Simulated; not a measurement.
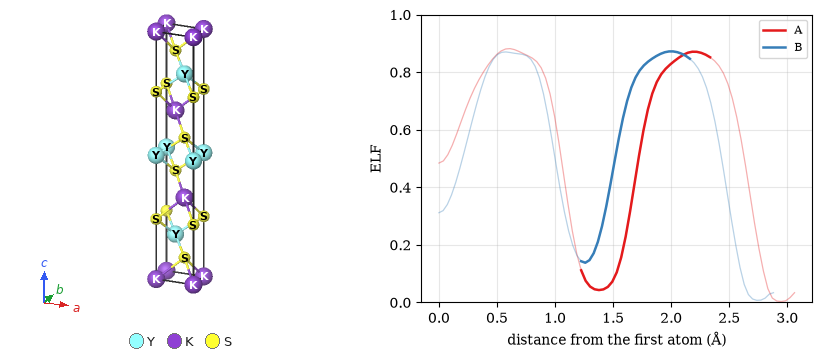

Figure. KYS2. Electron localisation function along straight lines between neighbouring atoms. Thin, pale parts lie inside the atomic spheres. The structure is drawn too.

Space group R-3m; built by placing these elements on a known structure type; not relaxed (largest force 1.4 eV/Å); computed pressure about −3 GPa in this cell.

Level of theory: DFT, PAW plane waves, r2SCAN.

Core electrons are frozen (PAW), and the valence fields are smoothed inside the atomic spheres.

Which curve belongs to which contact (K–S and Y–S)? The first atom named is at distance zero.

Answer. Curve A: K–S (3.06 Å): the ELF peaks at about 0.85 in the valence shell of S, 0.9 Å from its nucleus, and drops to about 0.05 between the two atoms; a closed-shell, largely ionic contact. Curve B: Y–S (2.88 Å): the ELF peaks at about 0.85 in the valence shell of S, 0.9 Å from its nucleus, and is about 0.35 at the midpoint; an ionic contact with no shared pair.

Timing: the run behind this (4 atoms in its input) needed 47 s of wall time on one thread (processor not recorded). The program was a development build.
